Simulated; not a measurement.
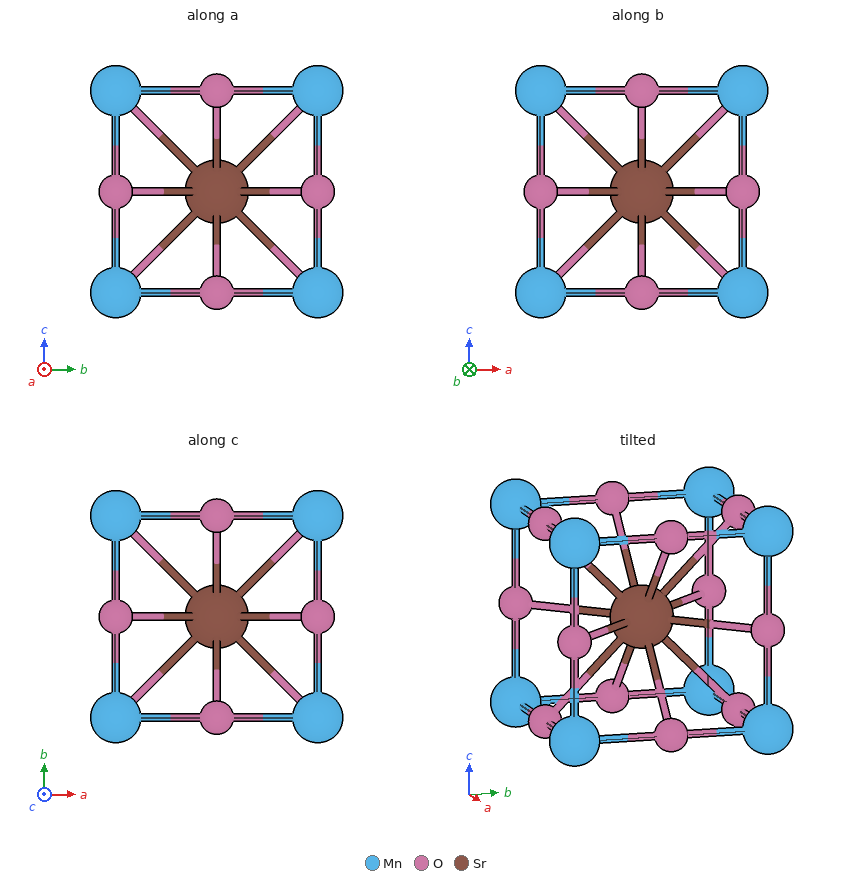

Drawn in the ball-and-stick manner and seen along the a axis, along the b axis, along the c axis and slightly off an axis. The conventional unit cell is outlined; an atom on or near a face, edge or corner is repeated at each equivalent position.

Lattice parameters: a = 3.8649 Å, b = 3.8649 Å, c = 3.8649 Å, α = 90.000°, β = 90.000°, γ = 90.000°.

Set out the cell and atoms as a CIF with its space group and independent sites.

Answer.
```cif
data_structure
_symmetry_space_group_name_H-M 'P m -3 m'
_symmetry_Int_Tables_number 221
_cell_length_a 3.8649
_cell_length_b 3.8649
_cell_length_c 3.8649
_cell_angle_alpha 90.000
_cell_angle_beta 90.000
_cell_angle_gamma 90.000
_cell_volume 57.73
loop_
_atom_site_label
_atom_site_type_symbol
_atom_site_symmetry_multiplicity
_atom_site_Wyckoff_symbol
_atom_site_fract_x
_atom_site_fract_y
_atom_site_fract_z
_atom_site_occupancy
Mn1 Mn 1 a 0.0000 0.0000 0.0000 1
O1 O 3 d 0.5000 0.0000 0.0000 1
Sr1 Sr 1 b 0.5000 0.5000 0.5000 1
```

Note that this is a generated cell, made by putting these elements into a known structure type (the compound may or may not exist in this form), and that it hasn't been relaxed. It went into a calculation with the program.

Time and hardware: the run behind this (5 atoms in its input) took 32 s (wall time) on one thread (processor not recorded). The program was a development build.
